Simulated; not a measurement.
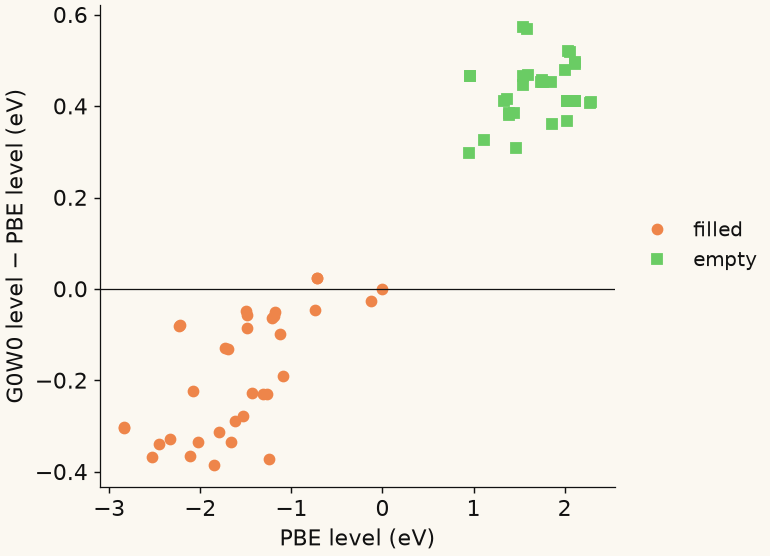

Change of each level from PBE to G0W0 against its PBE energy, both sets counted from their own valence top.

System: MoS2, space group R3m, 3 atoms in the primitive cell, relaxed with r2SCAN+rVV10; a = 3.175 Å, c = 18.582 Å (hexagonal axes). Starting point: PBE, built-in PAW set, no spin polarisation, no spin-orbit coupling, 6×6×6 k mesh, 420 eV cutoff, fixed occupations. Many-body step: G0W0 with empty bands 87, screening cutoff 80 eV and frequency treatment contour deformation.

> What does G0W0 do to the gap?

Over the k points that were corrected, the smallest gap goes from 0.95 eV in PBE (Z to (0.00, 0.17, −0.17)) to 1.25 eV in G0W0 (Z to (0.00, 0.17, −0.17)), a change of +0.30 eV (+31 %).

> What are the quasiparticle weights at the band edges?

The quasiparticle weight (renormalisation factor) lies between 0.72 and 0.75 for the top filled and first empty levels.

> Is the correction a rigid shift of the empty levels?

Counted from the valence top, the lowest empty level moves by +0.42 eV at Z, +0.30 eV at (0.00, 0.17, −0.17) and +0.57 eV at F; over the 17 points that were corrected the shifts run from +0.30 to +0.57 eV: a spread of 0.27 eV on a mean of 0.42 eV, so one scissor shift doesn't describe this level. Only two empty levels a point were corrected, so a higher one could drop under them. At (0.33, −0.50, −0.50) two empty levels change order: the one that is lowest in PBE moves by +0.45 eV. The top filled level also moves against the valence top, by −0.23 eV at F.

```
            k point  PBE direct gap (eV)  G0W0 direct gap (eV)
                  Z                 2.11                  2.53
(0.00, 0.17, −0.17)                 2.44                  2.83
                  F                 2.81                  3.61
```

Spin-orbit coupling is left out, which matters for Mo. The k mesh is thin for GW. Bands, cutoffs and mesh are finite, so these values aren't at the basis limit.

The run behind this (3 atoms in its input) took 4.9 min on 2 threads of Arm Neoverse V1, with a peak memory of 0.45 GiB. The command was `dft run input.yaml --threads 2 --pin off --max-ram 3686MiB --backend cpu --events-out ev --progress --plain --runs-dir out`. The host was shared, and the program was a development build.
